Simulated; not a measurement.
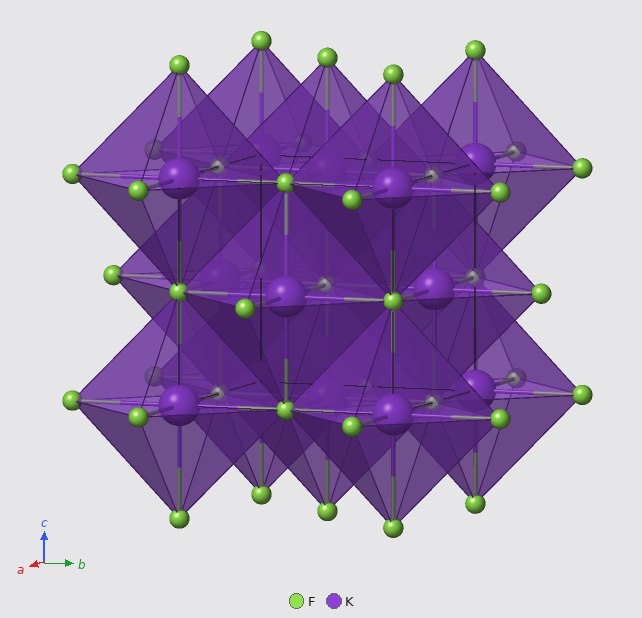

Drawn in the polyhedral manner and seen slightly off an axis. The frame is the drawn cell (a repeat of the simulation cell); atoms at its boundary are shown with their periodic copies. A few atoms beyond the faces are included.

KF, a = 5.341 Å, b = 5.341 Å, c = 5.318 Å, α = 90.00°, β = 90.00°, γ = 90.00°. Strictly the space group is I4/mmm (No. 139, within 0.01 Å). It is a distorted form of a face-centred cubic structure, space group Fm-3m (No. 225) within 0.25 Å: rock salt (NaCl type). It goes back to a structure type filled with these elements by a generator (whether the compound takes this form wasn't checked). The cell was then strained or its atoms displaced on purpose. It went into a calculation with the program.

This one geometry was computed with an electronic-structure code (DFT, plane waves, PAW) at three levels of theory: r2SCAN, HSE06 and PBE. It was relaxed with r2SCAN and then strained.

Q: Which level gives the highest pressure at this volume, and what does that say about its equilibrium volume?

A: Highest: PBE (1.6 GPa), which points to the largest equilibrium volume. Lowest, with the smallest volume: r2SCAN (-0.3 GPa). Levels within 0.5 GPa of each other can't be told apart.

Q: How does the band gap change with the level of theory?

A: PBE: a gap of 6.21 eV, direct; r2SCAN: a gap of 6.86 eV, direct; HSE06: a gap of 8.21 eV, direct.

Q: Collect the results in a table.

A:
| level | cutoff (eV) | k-mesh of the run's cell | gap (eV) | pressure (GPa) |
| --- | --- | --- | --- | --- |
| r2SCAN | 500 | 8×8×8 | 6.86 | -0.3 |
| HSE06 | 420 | 6×6×6 | 8.21 | 0.7 |
| PBE | 420 | 8×8×8 | 6.21 | 1.6 |

Gaps are taken on the k-mesh, the band path or extra points of each run.

Wall time of the runs with 2 atoms in the input: PBE single point, 0.6 s; r2SCAN single point, 1.3 s; HSE06 single point, 12 s. They ran on 4 threads (processor not recorded). The times give a sense of scale, and aren't a controlled comparison. The program was a development build.
